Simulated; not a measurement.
**YbO: band-structure calculation**

YbO (2 atoms in the cell), computed with DFT, PBEsol, PAW with the program's default frozen-core files, scalar-relativistic, no spin polarisation.

It belongs to a series of runs on one base structure; here: functional pbesol, PAW files.

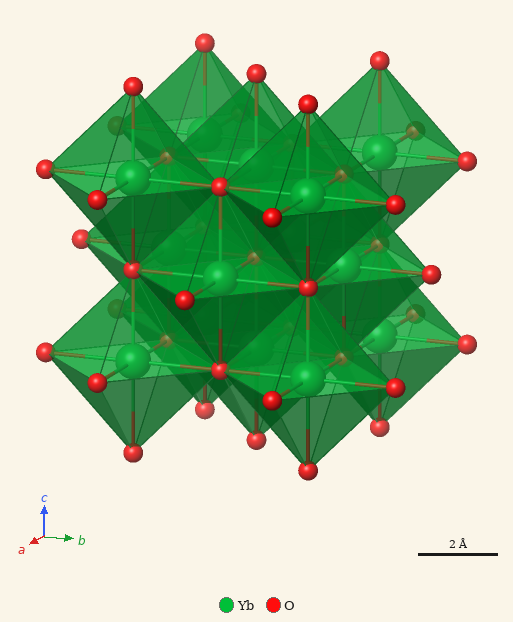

The structure as given in the input (polyhedral view of the cell 4 times as large as that of the calculation, set on its symmetry axes, seen slightly off an axis; polyhedra are completed across the faces of the cell).

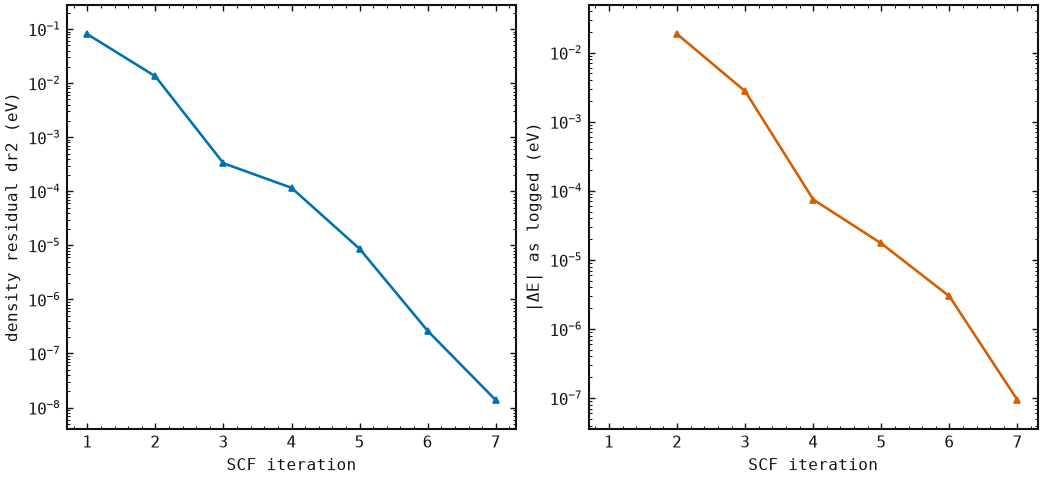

Convergence of the self-consistent field: density residual dr2 and size of the energy change against the SCF iteration. The residual falls at every step.

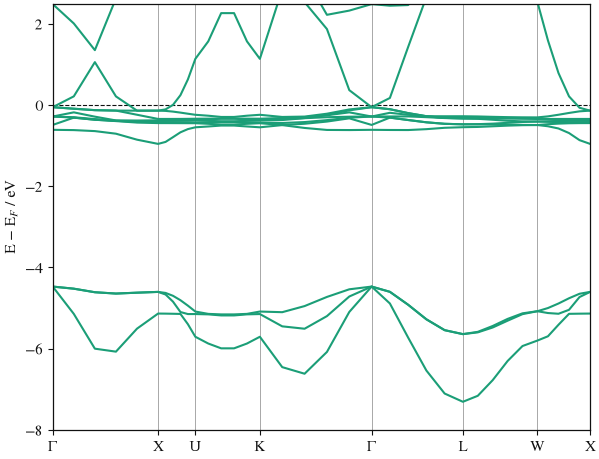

Band structure along Γ–X–U–K–Γ–L–W–X, with energies from the Fermi level. Bands cross the Fermi level: a metal at this level of theory.

These pictures come from the run below.

### Input
```yaml
crystal:
  lattice:
    - [0.0, 2.409317427, 2.409317427]
    - [2.409317427, 0.0, 2.409317427]
    - [2.409317427, 2.409317427, 0.0]
  atoms:
    - { symbol: Yb, position: [0.0, 0.0, 0.0] }
    - { symbol: O, position: [0.5, 0.5, 0.5] }
kpoints:
  mp_grid: { grid: [15, 15, 15] }
  band_path:
    path:
      - [0.0, 0.0, 0.0]
      - [0.5, 0.0, 0.5]
      - [0.625, 0.25, 0.625]
      - [0.375, 0.375, 0.75]
      - [0.0, 0.0, 0.0]
      - [0.5, 0.5, 0.5]
      - [0.5, 0.25, 0.75]
      - [0.5, 0.0, 0.5]
    npoints: 5
scf:
  occupations: { method: fermi_dirac, width: 0.05 }
hamiltonian:
  xc: pbesol
  pseudopotentials: { kind: paw }
output:
  forces: true
  stress: true
  eigenvalues: true
  efg: { contact_densities: true }
```

Launched with:
```bash
dft run input.yaml --threads 1 --pin off --max-ram 2048MiB --backend cpu --events-out ev --progress --plain --runs-dir out
```

### What the program printed
```
Yb: output.efg is read without spin–orbit coupling, which moves field gradients at and beside such atoms by some per cent and up to a factor of two; PAW files take it under magnetization.noncollinear and magnetization.spin_orbit
Engine: dft, x86_64-unknown-linux-gnu
Pseudopotentials: kind: paw
Pseudopotential: Yb, paw, valence charge 24, recommended cutoff 420 eV (normal), Yb.paw
Pseudopotential: O, paw, valence charge 6, recommended cutoff 420 eV (normal), O.paw
Functional definition: PBEsol
  exchange = pbesol_x
  correlation = pbesol_c
Crystal: 2 atoms, lattice volume = 27.971 Å³
Basis set: ecut = 420 eV, 537 PW (Γ), exchange–correlation on 48×48×48 points (8 copies of the dense FFT grid, shifted against one another)
Bands: 19, of which v1, the nominal top of the filled ones, is band 15 counted from 1 (14 counted from 0)
Symmetry: 48 space group operations
Space group: Fm-3m (ITA 225), of the structure as read, at distance tolerance 3.0e-5 Å
k-points: 120 of 3375
Non-local potential: Yb, projectors of the file, l = 0: 3, l = 1: 2, l = 2: 2, l = 3: 3
Non-local potential: O, projectors of the file, l = 0: 2, l = 1: 2, l = 2: 1
PAW form: soft (Blöchl's): semilocal exchange-correlation on the pseudo side does not see the compensation charge
PAW frozen core: Yb, regenerated for the run's functional, and the local potential with it (the file was generated under x = pbe(κ = 0.804, μ = 0.2195149727645171), c = pbe(β = 0.06672455060314922))
PAW frozen core: O, regenerated for the run's functional, and the local potential with it (the file was generated under x = pbe(κ = 0.804, μ = 0.2195149727645171), c = pbe(β = 0.06672455060314922))
PAW one-centre angular grid: Yb, 590 points (default); XC on 64 Gauss nodes
PAW one-centre angular grid: O, 110 points (default); XC on 64 Gauss nodes
Initial density: superposition of atomic densities (neutral atoms: chi_scale 0, normalization atom), corrected by the library's trained network
Initial wavefunctions: pseudopotential atomic-orbital guess
Functional: x = pbesol(κ = 0.804, μ = 0.12345679012345678), c = pbesol(β = 0.046)
SCF iter   1: F=—  HF=-14240.779374 eV  |F-HF|=—  |Δ(HF+E_count)|=         —  Δρ=1.82e-2  dr2=8.08e-2  ethr=1.77e-3  ⟨swp⟩=5.8  Hψ=11616  notcnv=0
preconditioner: auto → Kerker (q_TF=auto, 2.760 Å⁻¹)  [metal: Δε(μ)=0.001 eV  Ē_g=12.053 eV  σ=0.050 eV  W_gap=0.01  n_scr=14 (ndim 8)  ℏωp=37.2 eV  f_vac=0.000  D(μ)=1.22/eV (n_scr^D=14)]
SCF iter   2: F=—  HF=-14240.760840 eV  |F-HF|=—  |Δ(HF+E_count)|=   1.85e-2  Δρ=6.76e-3  dr2=1.34e-2  ethr=2.69e-4  ⟨swp⟩=2.3  Hψ=4864  notcnv=0
SCF iter   3: F=—  HF=-14240.758078 eV  |F-HF|=—  |Δ(HF+E_count)|=   2.76e-3  Δρ=1.47e-3  dr2=3.30e-4  ethr=4.48e-5  ⟨swp⟩=2.0  Hψ=3995  notcnv=0
SCF iter   4: F=—  HF=-14240.758004 eV  |F-HF|=—  |Δ(HF+E_count)|=   7.47e-5  Δρ=6.24e-4  dr2=1.16e-4  ethr=1.10e-6  ⟨swp⟩=2.6  Hψ=3791  notcnv=0
SCF iter   5: F=—  HF=-14240.757986 eV  |F-HF|=—  |Δ(HF+E_count)|=   1.73e-5  Δρ=2.09e-4  dr2=8.62e-6  ethr=3.86e-7  ⟨swp⟩=1.6  Hψ=2361  notcnv=0
SCF iter   6: F=—  HF=-14240.757983 eV  |F-HF|=—  |Δ(HF+E_count)|=   2.97e-6  Δρ=3.73e-5  dr2=2.62e-7  ethr=2.87e-8  ⟨swp⟩=2.5  Hψ=4004  notcnv=0
SCF iter   7: F=-14240.757983 eV  HF=-14240.757983 eV  |F-HF|=2.31e-8  |Δ(HF+E_count)|=   9.34e-8  Δρ=8.42e-6  dr2=1.37e-8  ethr=3.33e-10  ⟨swp⟩=7.5  Hψ=12780  notcnv=0
SCF 1 converged in 7 iterations: F = -14240.757983 eV  dr2 = 1.37e-8
  greatest PAW one-centre occupation: 0.997 electrons in one spin orbital (limit 2), on the Yb atom at site 0 (counted from 0), in its partial waves of l = 0
NSCF: frozen V_eff on 36 k-points
SCF converged after 7 iterations
Free energy (F): -14240.757983 eV
Harris-Foulkes:  -14240.757983 eV  (|F-HF|=2.31e-8)
Internal energy: -14240.743792 eV  (E = F + TS)
E sigma→0 (E₀):  -14240.750888 eV
Entropy (-TS):   -0.014192 eV (-7.096 meV/atom)
Fermi energy:    17.008785 eV
--- Per-component energies (eV) ---
  E_band       = 187.099816
  E_kinetic    = 536.128312
  E_local      = -5448.544164  (includes V_loc(G=0)·N_el)
  E_nonlocal   = 595.690093
  E_hartree    = 2359.951395
  E_xc         = -238.585560
  E_vxc        = -301.175744  (∫ρ·V_xc dr)
  E_paw        = -7385.094982  (= ΣΔE_a)
  E_vpaw       = 85.087967  (= ΣTr[D̂ρ^β])
  E_aug_tail   = 0.002422  (compensation charges beyond the density's cutoff)
  E_ewald      = -4661.455790
  E_core_change = 1.164482  (= ΣΔE_core)
  E_smearing   = -0.014192  (= −TS)
  E_closure    = 0.000000  (closes the sum)
  Σ components = -14240.757983   (vs F -14240.757983, Δ=0.00e0)
--- Forces (eV/Å), atoms counted from 1 ---
  atom   1  Yb    -0.00000000     0.00000000     0.00000000
  atom   2  O      0.00000000    -0.00000000    -0.00000000
  max |Σ_I F_I| component: 1.01e-29 eV/Å
--- Stress (GPa, compression-positive) ---
       -6.615822       0.000000       0.000000
        0.000000      -6.615822       0.000000
        0.000000      -0.000000      -6.615822
  P = ⅓ Tr σ = -6.6158 GPa (-66.158 kbar)
--- PAW observables at the nuclei: V_zz in 10²¹ V/m², potentials from the cell's mean, atoms counted from 1 ---
  atom   1  Yb V_zz =    +0.000000   η = 0.0000   by run symmetry: forbidden
            electrostatic potential = -13565.642986 V   contact ρ = 6420740.425172 e/Å³
  atom   2  O  V_zz =    -0.000000   η = 0.0000   by run symmetry: forbidden
            electrostatic potential = -630.304113 V   contact ρ = 2143.557675 e/Å³
--- Band table (eV; the first three rows and the last of 120) ---
  k-point 0: bands = ["-34.4851", "-6.5576", "-6.5576", "-6.5576", "-2.8058", "12.5358", "12.5358", "12.5358", "16.3953", "16.5158", "16.7228", "16.7228", "16.7228", "16.9525", "16.9525", "16.9525", "19.4905", "19.4905", "19.4905"]
  k-point 1: bands = ["-34.4826", "-6.6348", "-6.5611", "-6.5611", "-2.7232", "12.3370", "12.4768", "12.4768", "16.3933", "16.7101", "16.7101", "16.7231", "16.7264", "16.9286", "16.9286", "16.9884", "19.4688", "19.6066", "19.6066"]
  k-point 2: bands = ["-34.4753", "-6.8375", "-6.5709", "-6.5709", "-2.5054", "11.8577", "12.3148", "12.3148", "16.3893", "16.6775", "16.6775", "16.7239", "16.8128", "16.8711", "16.8711", "17.5333", "19.4400", "19.9393", "19.9393"]
  k-point 119: bands = ["-34.4065", "-7.1835", "-7.1546", "-6.9920", "-2.0351", "11.1879", "11.9098", "11.9233", "16.5049", "16.5206", "16.5941", "16.6019", "16.6640", "16.6743", "16.7060", "19.2494", "19.8913", "22.8294", "25.2390"]
```

### Results in brief

- outcome: converged
- space group (tolerance 0.01 Å): Fm-3m (225)
- electrons treated: 30
- free energy: −14240.7580 eV
- Fermi energy: 17.009 eV
- pressure: −6.62 GPa
- field gradient V_zz (10²¹ V/m²): zero at all sites
- electronic character: metal
- largest force (length of the vector): under 0.001 eV/Å
- hardware: 1 thread of Intel Xeon (Granite Rapids), 192 GiB of memory available, shared host
- wall time: 3.8 s
- peak memory: 0.47 GiB

The program warns: the field gradients leave out spin–orbit coupling. The cell is under a tension of 6.6 GPa at this level, so it is not at its volume of zero pressure.
